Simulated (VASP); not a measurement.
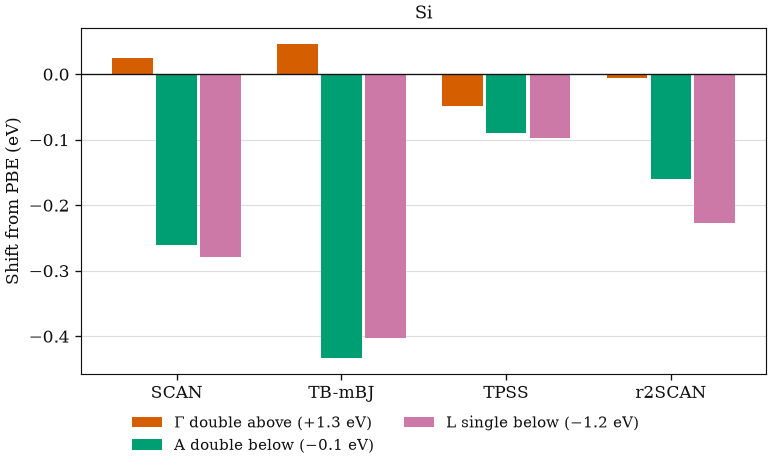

Levels near the Fermi level of Si, space group P6/mmm (No. 191), 2 atoms in the cell (a = 4.121 Å, c = 2.655 Å (hexagonal axes)), a metal, by five methods on one cell, as shifts from PBE. Each level is counted from the Fermi level of its run and named by k point, degeneracy (spin aside) and side; the legend gives its PBE energy.

Q: Which method departs most from PBE, and how?

A: TB-mBJ: it moves Γ double above by +0.05 eV, A double below by −0.43 eV and L single below by −0.40 eV.

```csv
method,Γ double above (eV),A double below (eV),L single below (eV)
PBE,1.30,−0.13,−1.16
SCAN,1.33,−0.39,−1.44
TB-mBJ,1.35,−0.56,−1.56
TPSS,1.25,−0.22,−1.26
r2SCAN,1.30,−0.29,−1.39
```

Settings. PBE: VASP PAW PBE potentials, release 64 (Si), 8×8×10 k mesh, 520 eV cutoff, Gaussian smearing of 0.015 eV (VASP 6.6.1). SCAN: VASP PAW PBE potentials, release 64 (Si), 8×8×10 k mesh, 520 eV cutoff, Fermi-Dirac smearing of 0.05 eV (VASP 6.6.1). TB-mBJ: VASP PAW PBE potentials, release 64 (Si), 8×8×10 k mesh, 520 eV cutoff, Fermi-Dirac smearing of 0.05 eV (VASP 6.6.1). TPSS: VASP PAW PBE potentials, release 64 (Si), 8×8×10 k mesh, 520 eV cutoff, Fermi-Dirac smearing of 0.05 eV (VASP 6.6.1). r2SCAN: VASP PAW PBE potentials, release 64 (Si), 8×8×10 k mesh, 520 eV cutoff, Fermi-Dirac smearing of 0.05 eV (VASP 6.6.1). No run carries moments or holds spin-orbit coupling.

The cell was built by a generator and needn't be a form met in nature. SCAN, TB-mBJ, TPSS and r2SCAN: the PAW data sets were made with another functional. TB-mBJ: this is a model potential built to give gaps, with no total energy. The meshes or smearings differ, which moves the Fermi levels by some hundredths of an eV or more.

Wall times with 2 atoms in the input: PBE single point, 23 s; r2SCAN band structure, 89 s; TB-mBJ band structure, 1.7 min; SCAN band structure, 1.9 min; TPSS band structure, 2.1 min. They ran on one MPI rank of Intel Xeon Platinum 8175M (Skylake/Cascade Lake) or Intel Xeon Platinum 8488C (Sapphire Rapids). Launch command: `mpirun -np 1 vasp_std > vasp.out`. The times give a sense of scale, and aren't a controlled comparison. The hosts were shared, so the times are rough.
